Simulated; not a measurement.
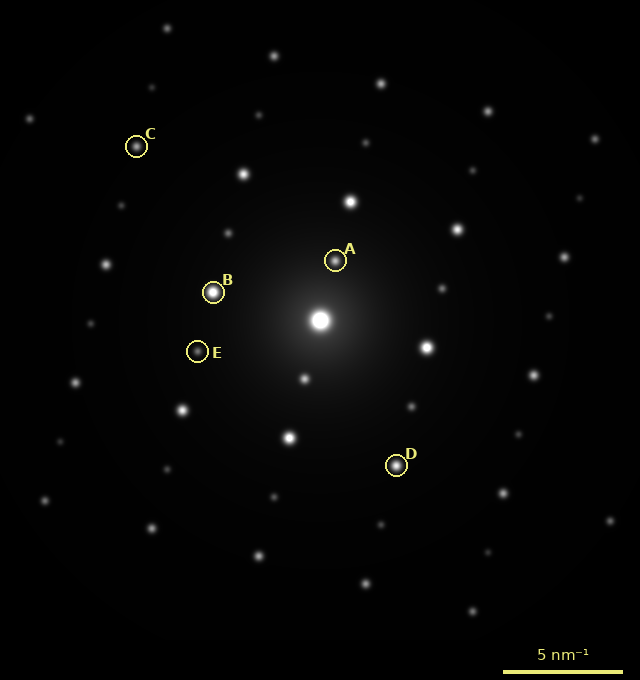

Simulated selected-area electron diffraction pattern (80 kV, kinematic approximation, thin crystal, B = 1 Å² for all atoms). The zone axis points towards the electron source and the pattern is seen from the source side.

The sample is ThSb, space group P6_3/mmc (No. 194), a = 4.29 Å, c = 7.77 Å (hexagonal axes). Structure: the end point of a relaxation with the program, DFT PBEsol, scalar-relativistic, plane waves, PAW; the starting structure was generated, so it need not be a known form of this composition.

Spot A is indexed 0 0 -2 and spot B -1 2 0.

**Give hkl for C, D, E.**

C = 2A + 2B = -2 4 -4 (d = 0.939 Å). D = −2A − B = 1 -2 4 (d = 1.440 Å). E = −A + B = -1 2 2 (d = 1.878 Å).

**Give [uvw].**

The cross product of A and B is parallel to [210]; every spot obeys hu + kv + lw = 0.

Timing: the PBEsol elastic-constant run behind this (4 atoms in its input) took 48 s on 4 threads (processor not recorded). The program was a development build.
